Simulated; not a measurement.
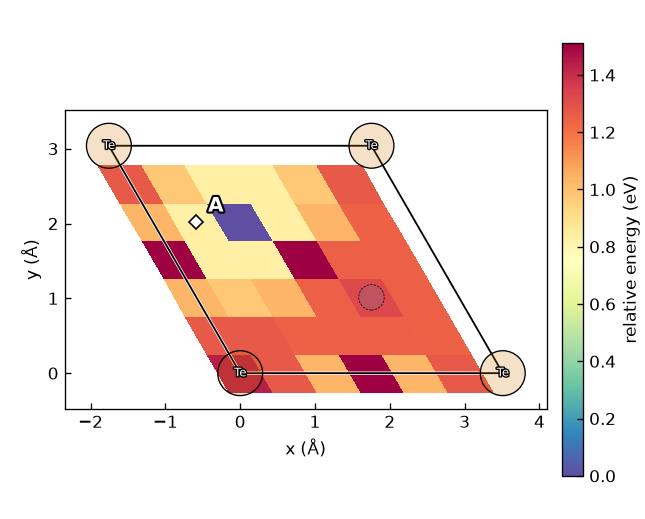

H on a two-dimensional sheet of Te₂W of the 1H type (3 atoms of substrate and one adsorbate in a 1 × 1 cell). H is moved over the surface cell; relaxed at each place: the height of the adsorbate's atoms and the top layer of the substrate; the origin of the map has the adsorbate above Te2. Places are given modulo a cell vector. The map is drawn in real space over the plane of the surface. The scan uses a 6 × 6 grid; 10 points were computed and 26 follow by symmetry. Energies are in eV, from the lowest grid point. At some places the adsorbate sinks to or below the level of the top layer. The magnetic moment jumps between some neighbouring points. With one adsorbate in each 1 × 1 cell, its nearest image is 3.5 Å away, so neighbouring adsorbates interact. Level of theory: DFT PBE+D3(BJ), scalar-relativistic, plane waves, PAW. Settings: cutoff 420 eV, k-mesh 9×9×1, gaussian smearing 0.05 eV, spin-polarised.

The picture shows one coloured cell a grid point, labelled circles for the atoms of the top layer and small ones for the second layer, the outline of one cell of the plane, the point A.

**Which way does the force act at A, and how strong is it?**

A, at (1/6, 4/6) of the cell vectors, is not a stationary point. The computed force is 0.17 eV/Å in the plane, pointing up and right in the picture (components 0.12 and 0.12 eV/Å).

PAW datasets: the set soft_1.

Cost: the run behind this (4 atoms in its input) took 55 min (wall time) on one thread of Arm Neoverse V1. Command: `dft run input.yaml --threads 1 --pin off --max-ram 3072MiB --backend cpu --events-out ev --progress --plain --runs-dir out`. The host was shared, so the time is rough. The program was a development build.
